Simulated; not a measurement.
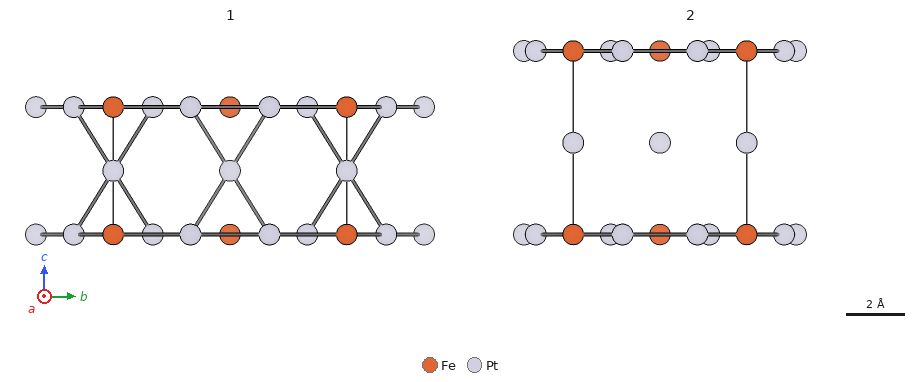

Two geometries of solid FePt3 (a generated structure, set up in Cmmm) (coarse preliminary run), drawn at one scale. One is the start of a relaxation, the other its converged end. A ball-and-stick model of the conventional cell (2 times the calculation's cell), seen along the a axis. Lengths and directions refer to the drawn axes.

Method: DFT PBE, scalar-relativistic, plane waves, PAW. Set-up: plane-wave cutoff 420 eV; k-point mesh 6 × 6 × 4; occupations gaussian; smearing width 0.1 eV; collinear spin; cell and atoms relaxed; force threshold 0.04 eV/Å; at most 70 steps.

Which geometry has the lower energy?

Structure 1 is the relaxed one. The largest moves relative to the cell, 0.38 Å, are those of Pt atoms. Fe stays in place. The drawn cell changes as follows: a 3.725 → 4.448 Å (+19.4 %), b 6.002 → 8.080 Å (+34.6 %), c 6.350 → 4.409 Å (−30.6 %); the volume changes by +11.6 %. Some distances before and after: Fe–Pt 1.705 → 2.673 Å, Pt–Pt 3.429 → 2.594 Å, Pt–Pt 1.907 → 2.579 Å, Fe–Pt 2.269 → 2.610 Å. New near contacts form: Pt–Pt (3.43 → 2.59 Å). Bond angles that change, for instance: Pt–Pt–Pt 155.2° → 119.1°, Fe–Pt–Pt 157.6° → 178.9°, Fe–Pt–Pt 77.6° → 59.6°. The space group stays Cmmm (No. 65). The energy falls by 8208 meV per atom in 12 accepted moves (14 points after the start). The largest force component goes from 39 to 0.029 eV/Å. The pressure goes from 197.32 to −0.30 GPa. The SCF was repeated twice at an unchanged geometry on a basis and grid sized afresh for the cell, which shifted the energy by 141 meV per atom at most. Cost: 2 min on 4 threads of Intel(R) Xeon(R) Processor @ 2.70GHz, on a shared host, peak memory 0.59 GiB.
